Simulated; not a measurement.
## What a change does: single-point calculation on AlIn2Sb3

System: AlIn2Sb3 (P3m1, 12 atoms in the cell, total charge −1).
Method of the first run: DFT, PBEsol, plane waves, PAW, no spin polarisation.

The structure was made by a generator, so it may or may not be a known phase. Text and figures count atoms from 1; the logs count them from 0 in places.

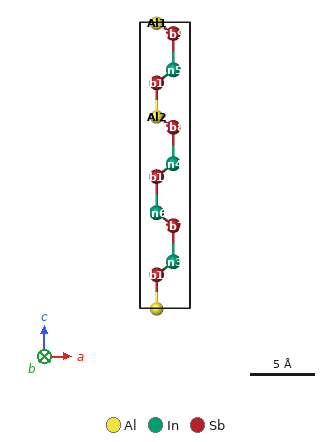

Figure 1. The structure (ball-and-stick view of the cell of the calculation, along the b axis; atoms are numbered from 1 in the order of the input). An atom can appear more than once, as a periodic image.

The input, the first run:
```yaml
crystal:
  lattice:
    - [4.5781609835, 0.0, 0.0]
    - [-2.2890804917, 3.9648037143, 0.0]
    - [0.0, 0.0, 22.650918]
  atoms:
    - { symbol: Al, position: [0.3333333333, 0.6666666667, 0.997214] }
    - { symbol: Al, position: [0.3333333333, 0.6666666667, 0.669027] }
    - { symbol: In, position: [0.6666666667, 0.3333333333, 0.162174] }
    - { symbol: In, position: [0.6666666667, 0.3333333333, 0.505718] }
    - { symbol: In, position: [0.6666666667, 0.3333333333, 0.834055] }
    - { symbol: In, position: [0.3333333333, 0.6666666667, 0.333806] }
    - { symbol: Sb, position: [0.6666666667, 0.3333333333, 0.288699] }
    - { symbol: Sb, position: [0.6666666667, 0.3333333333, 0.632848] }
    - { symbol: Sb, position: [0.6666666667, 0.3333333333, 0.961075] }
    - { symbol: Sb, position: [0.3333333333, 0.6666666667, 0.116685] }
    - { symbol: Sb, position: [0.3333333333, 0.6666666667, 0.460435] }
    - { symbol: Sb, position: [0.3333333333, 0.6666666667, 0.788466] }
basis:
  ecutwfc: 420
kpoints:
  mp_grid: { grid: [12, 12, 2] }
hamiltonian:
  xc: pbesol
scf:
  occupations: { method: gaussian, width: 0.1 }
  algorithm: density_mixing
output:
  forces: true
  eigenvalues: true
  stress: true
total_charge: -1
```

Launched with:
```bash
dft run input.yaml --threads 4 --pin off --max-ram 8192MiB --backend cpu --events-out ev --progress --plain --runs-dir out
```

Hardware: 4 threads of Intel Xeon @ 2.50GHz (Skylake/Cascade Lake), 128 GiB of memory available, shared host.

Output, shortened to warnings, some set-up lines, iterations and results (the first run):
```
Basis set: ecut = 420 eV, 8097 PW (Γ), exchange–correlation on 64×64×320 points (8 copies of the dense FFT grid, shifted against one another)
Symmetry: 6 space group operations
k-points: 38 of 288 (time reversal used)
Initial density: superposition of atomic densities (neutral atoms scaled as one to the charged cell's electrons: chi_scale 0, normalization atom), corrected by the library's trained network
[...]
SCF iter   1: F=—  HF=-61593.987114 eV  |F-HF|=—  |Δ(HF+E_count)|=         —  Δρ=1.94e-2  dr2=7.84e0  ethr=1.77e-3  ⟨swp⟩=7.8  Hψ=13713  notcnv=0
SCF iter   2: F=—  HF=-61593.607037 eV  |F-HF|=—  |Δ(HF+E_count)|=   3.80e-1  Δρ=1.62e-2  dr2=8.34e0  ethr=1.77e-3  ⟨swp⟩=3.5  Hψ=7362  notcnv=0  defer=309
SCF iter   3: F=—  HF=-61592.818796 eV  |F-HF|=—  |Δ(HF+E_count)|=   7.88e-1  Δρ=1.98e-3  dr2=1.13e-1  ethr=1.77e-3  ⟨swp⟩=3.5  Hψ=8047  notcnv=0  defer=296
SCF iter   4: F=—  HF=-61592.809315 eV  |F-HF|=—  |Δ(HF+E_count)|=   9.48e-3  Δρ=6.83e-4  dr2=1.45e-2  ethr=7.58e-5  ⟨swp⟩=2.8  Hψ=6600  notcnv=0  defer=271
SCF iter   5: F=—  HF=-61592.808430 eV  |F-HF|=—  |Δ(HF+E_count)|=   8.85e-4  Δρ=2.68e-4  dr2=1.16e-3  ethr=9.73e-6  ⟨swp⟩=2.6  Hψ=5427  notcnv=0  defer=271
SCF iter   6: F=—  HF=-61592.808408 eV  |F-HF|=—  |Δ(HF+E_count)|=   2.15e-5  Δρ=1.24e-4  dr2=2.21e-4  ethr=7.79e-7  ⟨swp⟩=2.0  Hψ=5220  notcnv=0  defer=271
SCF iter   7: F=—  HF=-61592.808424 eV  |F-HF|=—  |Δ(HF+E_count)|=   1.61e-5  Δρ=3.89e-5  dr2=1.63e-5  ethr=1.49e-7  ⟨swp⟩=2.0  Hψ=5155  notcnv=0  defer=271
SCF iter   8: F=—  HF=-61592.808568 eV  |F-HF|=—  |Δ(HF+E_count)|=   1.44e-4  Δρ=1.46e-5  dr2=2.02e-6  ethr=1.09e-8  ⟨swp⟩=2.0  Hψ=6144  notcnv=0  defer=271
SCF iter   9: F=—  HF=-61592.808569 eV  |F-HF|=—  |Δ(HF+E_count)|=   6.90e-7  Δρ=4.10e-6  dr2=3.63e-7  ethr=1.36e-9  ⟨swp⟩=2.0  Hψ=6024  notcnv=0  defer=271
SCF iter  10: F=-61592.808569 eV  HF=-61592.808569 eV  |F-HF|=6.79e-9  |Δ(HF+E_count)|=   4.37e-8  Δρ=1.69e-6  dr2=2.75e-8  ethr=6.71e-11  ⟨swp⟩=13.6  Hψ=16297  notcnv=0
SCF 1 converged in 10 iterations: F = -61592.808569 eV  dr2 = 2.75e-8
SCF converged after 10 iterations
Free energy (F): -61592.808569 eV
Harris-Foulkes:  -61592.808569 eV  (|F-HF|=6.79e-9)
Internal energy: -61592.786668 eV  (E = F + TS)
E sigma→0 (E₀):  -61592.797618 eV
Entropy (-TS):   -0.021901 eV (-1.825 meV/atom)
Fermi energy:    7.291220 eV
--- Per-component energies (eV) ---
  E_band       = -1554.416703
  E_kinetic    = 2267.386479
  E_local      = -18195.997241  (includes V_loc(G=0)·N_el)
  E_nonlocal   = 3683.910447
  E_hartree    = 7962.391099
  E_xc         = -1760.447963
  E_vxc        = -1041.444537  (∫ρ·V_xc dr)
  E_paw        = -44248.831803  (= ΣΔE_a)
  E_vpaw       = -4193.048609  (= ΣTr[D̂ρ^β])
  E_aug_tail   = 0.000085  (compensation charges beyond the density's cutoff)
  E_ewald      = -11304.170802
  E_core_change = 2.973030  (= ΣΔE_core)
  E_smearing   = -0.021901  (= −TS)
  E_closure    = 0.000000  (closes the sum)
  E_deformation_potential = -11.757892  (in the stress; not in F)
  Σ components = -61592.808569   (vs F -61592.808569, Δ=0.00e0)
--- Forces (eV/Å), atoms counted from 1 ---
  atom   1  Al     0.00000000     0.00000000    -0.04007542
  atom   2  Al     0.00000000     0.00000000    -0.04793303
  atom   3  In     0.00000000    -0.00000000    -0.05985019
  atom   4  In     0.00000000    -0.00000000     0.07183328
  atom   5  In     0.00000000    -0.00000000    -0.00829634
  atom   6  In     0.00000000     0.00000000     0.03370515
  atom   7  Sb     0.00000000    -0.00000000    -0.02453843
  atom   8  Sb     0.00000000    -0.00000000     0.08833371
  atom   9  Sb    -0.00000000    -0.00000000     0.12281931
  atom  10  Sb     0.00000000     0.00000000    -0.08470827
  atom  11  Sb     0.00000000     0.00000000     0.01658067
  atom  12  Sb     0.00000000     0.00000000    -0.06787040
  max |Σ_I F_I| component: 6.88e-8 eV/Å
--- Stress (GPa, compression-positive) ---
       -1.617186      -0.000000       0.000000
       -0.000000      -1.617186       0.000000
        0.000000       0.000000      -1.818665
  P = ⅓ Tr σ = -1.6843 GPa (-16.843 kbar)
```

For the second run the input was changed thus:
```diff
-  xc: pbesol
+  xc: pbe
-  algorithm: density_mixing
+  eigensolver: { kind: davidson }
-total_charge: -1
```

Predict how the results change.

The total energies belong to different systems, so their difference says nothing on which is more stable or more accurate. The pressure goes from −1.68 to 0.00 GPa. The largest force goes from 0.123 to 0.002 eV/Å. The functional changes from PBEsol to PBE. A charged cell is computed with a uniform neutralising background, so its energy and pressure depend on the cell and aren't those of a real crystal. The SCF takes 9 iterations against 10. On the same kind of shared host the second run took about 1.5 times as long.

Output, shortened to warnings, some set-up lines, iterations and results (the second run):
```
Basis set: ecut = 420 eV, 8097 PW (Γ), exchange–correlation on 64×64×320 points (8 copies of the dense FFT grid, shifted against one another)
Symmetry: 6 space group operations
k-points: 38 of 288 (time reversal used)
Initial density: superposition of atomic densities (neutral atoms: chi_scale 0, normalization atom), corrected by the library's trained network
[...]
SCF iter   1: F=—  HF=-62374.714420 eV  |F-HF|=—  |Δ(HF+E_count)|=         —  Δρ=1.65e-3  dr2=4.34e-2  ethr=1.77e-3  ⟨swp⟩=11.1  Hψ=14584  notcnv=2
SCF iter   2: F=—  HF=-62374.711300 eV  |F-HF|=—  |Δ(HF+E_count)|=   3.12e-3  Δρ=7.98e-4  dr2=8.61e-3  ethr=2.93e-5  ⟨swp⟩=6.2  Hψ=9415  notcnv=0  defer=36
SCF iter   3: F=—  HF=-62374.711214 eV  |F-HF|=—  |Δ(HF+E_count)|=   8.64e-5  Δρ=3.85e-4  dr2=4.33e-3  ethr=5.82e-6  ⟨swp⟩=4.2  Hψ=6710  notcnv=0  defer=2
SCF iter   4: F=—  HF=-62374.711204 eV  |F-HF|=—  |Δ(HF+E_count)|=   9.48e-6  Δρ=1.80e-4  dr2=4.56e-4  ethr=2.92e-6  ⟨swp⟩=3.5  Hψ=6286  notcnv=0
SCF iter   5: F=—  HF=-62374.711496 eV  |F-HF|=—  |Δ(HF+E_count)|=   2.92e-4  Δρ=7.66e-5  dr2=7.19e-5  ethr=3.08e-7  ⟨swp⟩=4.3  Hψ=7477  notcnv=0
SCF iter   6: F=—  HF=-62374.711571 eV  |F-HF|=—  |Δ(HF+E_count)|=   7.46e-5  Δρ=3.51e-5  dr2=7.61e-5  ethr=4.86e-8  ⟨swp⟩=4.3  Hψ=7349  notcnv=0
SCF iter   7: F=—  HF=-62374.711571 eV  |F-HF|=—  |Δ(HF+E_count)|=   1.65e-7  Δρ=1.55e-5  dr2=7.63e-6  ethr=4.86e-8  ⟨swp⟩=3.6  Hψ=6279  notcnv=0
SCF iter   8: F=—  HF=-62374.711571 eV  |F-HF|=—  |Δ(HF+E_count)|=   7.31e-7  Δρ=7.23e-6  dr2=4.44e-7  ethr=2.70e-10  ⟨swp⟩=4.4  Hψ=16442  notcnv=0
SCF iter   9: F=-62374.711572 eV  HF=-62374.711572 eV  |F-HF|=6.33e-10  |Δ(HF+E_count)|=   2.77e-7  Δρ=2.50e-6  dr2=5.57e-8  ethr=2.70e-10  ⟨swp⟩=4.1  Hψ=7566  notcnv=0
SCF 1 converged in 9 iterations: F = -62374.711572 eV  dr2 = 5.57e-8
  Residual-converged pass: ⟨swp⟩=4.0  Hψ=8660  notcnv=0  max |occ|·‖R‖ = 6.5e-6 eV (tolerance 6.7e-6 eV)  dr2=6.51e-8  dr2_onsite=5.37e-9  max |Δocc| = 1.6e-9
SCF converged after 9 iterations
Free energy (F): -62374.711572 eV
Harris-Foulkes:  -62374.711572 eV  (|F-HF|=6.33e-10)
Internal energy: -62374.710765 eV  (E = F + TS)
E sigma→0 (E₀):  -62374.711169 eV
Entropy (-TS):   -0.000806 eV (-0.067 meV/atom)
Fermi energy:    6.552214 eV
--- Per-component energies (eV) ---
  E_band       = -1544.170370
  E_kinetic    = 2254.335797
  E_local      = -18185.605249  (includes V_loc(G=0)·N_el)
  E_nonlocal   = 3666.743284
  E_hartree    = 7974.123868
  E_xc         = -1766.075319
  E_vxc        = -1025.872994  (∫ρ·V_xc dr)
  E_paw        = -45014.062434  (= ΣΔE_a)
  E_vpaw       = -4202.018206  (= ΣTr[D̂ρ^β])
  E_aug_tail   = 0.000090  (compensation charges beyond the density's cutoff)
  E_ewald      = -11304.170802
  E_smearing   = -0.000806  (= −TS)
  E_closure    = -0.000000  (closes the sum)
  Σ components = -62374.711572   (vs F -62374.711572, Δ=0.00e0)
--- Forces (eV/Å), atoms counted from 1 ---
  atom   1  Al     0.00000000     0.00000000    -0.00148902
  atom   2  Al     0.00000000     0.00000000    -0.00197952
  atom   3  In    -0.00000000    -0.00000000    -0.00065762
  atom   4  In     0.00000000    -0.00000000     0.00054690
  atom   5  In    -0.00000000    -0.00000000    -0.00057057
  atom   6  In     0.00000000    -0.00000000     0.00046454
  atom   7  Sb    -0.00000000    -0.00000000     0.00035307
  atom   8  Sb     0.00000000     0.00000000     0.00107619
  atom   9  Sb     0.00000000    -0.00000000     0.00118193
  atom  10  Sb    -0.00000000     0.00000000     0.00094761
  atom  11  Sb     0.00000000     0.00000000    -0.00108986
  atom  12  Sb    -0.00000000     0.00000000     0.00119930
  max |Σ_I F_I| component: 1.70e-5 eV/Å
--- Stress (GPa, compression-positive) ---
        0.000716      -0.000000       0.000000
        0.000000       0.000716       0.000000
        0.000000       0.000000       0.010009
  P = ⅓ Tr σ = 0.0038 GPa (0.038 kbar)
```

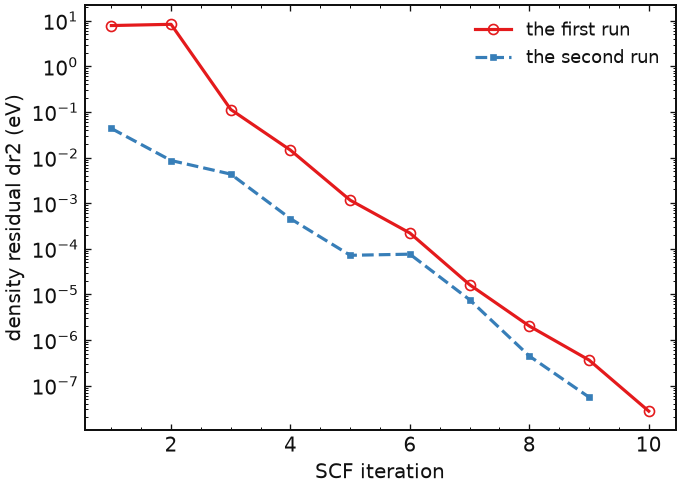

Figure 2. Convergence of the two runs: density residual dr2 against the SCF iteration. The first run takes 10 iterations in all, and the second run takes 9.

The two runs side by side:

```tsv
quantity	the first run	the second run
outcome	converged	converged
free energy per atom (eV)	−5132.7340	−5197.8926
energy per atom, smearing taken to zero (eV)	−5132.7331	−5197.8926
gap on the mesh (eV)	0.00	0.00
pressure (GPa)	−1.68	0.00
largest force (eV/Å)	0.123	0.002
SCF iterations	10	9
irreducible k-points	38	38
plane waves at Γ	8097	8097
wall time (shared host)	37 s	56 s
```

For the first run: The cell is charged and computed with a neutralising background, so its energy and pressure depend on the cell and aren't those of a real crystal.
